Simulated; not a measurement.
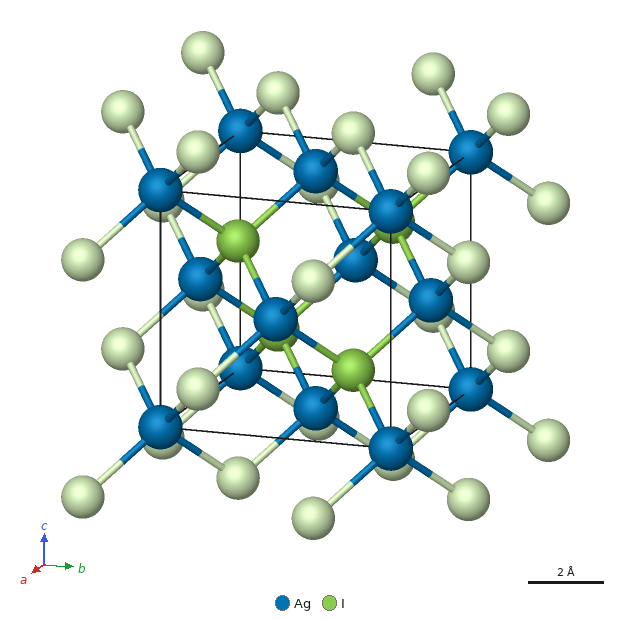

The image is a ball-and-stick drawing of a crystal, viewed slightly off an axis. The lines enclose the drawn cell (a repeat of the simulation cell); boundary atoms appear with their images. Bonds that leave the box are completed with the atoms at their other ends, in fainter colours.

AgI, a = 6.577 Å, b = 6.577 Å, c = 6.577 Å, α = 90.00°, β = 90.00°, γ = 89.05°. Strictly the space group is Imm2 (No. 44, within 0.01 Å). It is a distorted form of a face-centred cubic structure, space group F-43m (No. 216) within 0.25 Å: zinc blende (sphalerite type). The structure was taken from a structure type filled with these elements by a generator (whether the compound takes this form wasn't checked). The cell was then strained or its atoms displaced on purpose. It was run through an electronic-structure code as a DFT input.

This one geometry was computed with an electronic-structure code (DFT, plane waves, PAW) at three levels of theory: PBE, r2SCAN and HSE06. It was relaxed with r2SCAN and then strained.

> How does the band gap change with the level of theory?

PBE: a gap of 1.33 eV, direct; r2SCAN: a gap of 1.82 eV, direct; HSE06: a gap of 2.50 eV, direct.

> Collect the results in a table.

| level | cutoff (eV) | k-mesh of the run's cell | gap (eV) | pressure (GPa) |
| --- | --- | --- | --- | --- |
| PBE | 420 | 6×6×6 | 1.33 | 0.6 |
| r2SCAN | 500 | 6×6×6 | 1.82 | 0.0 |
| HSE06 | 420 | 4×4×4 | 2.50 | 0.6 |

Gaps are taken on the k-mesh, the band path or extra points of each run.

Wall time of the runs with 2 atoms in the input: PBE single point, 2 s; r2SCAN single point, 4.6 s; HSE06 single point, 19 s. They ran on 4 threads (processor not recorded). Each time covers all that its run computed. The program was a development build.
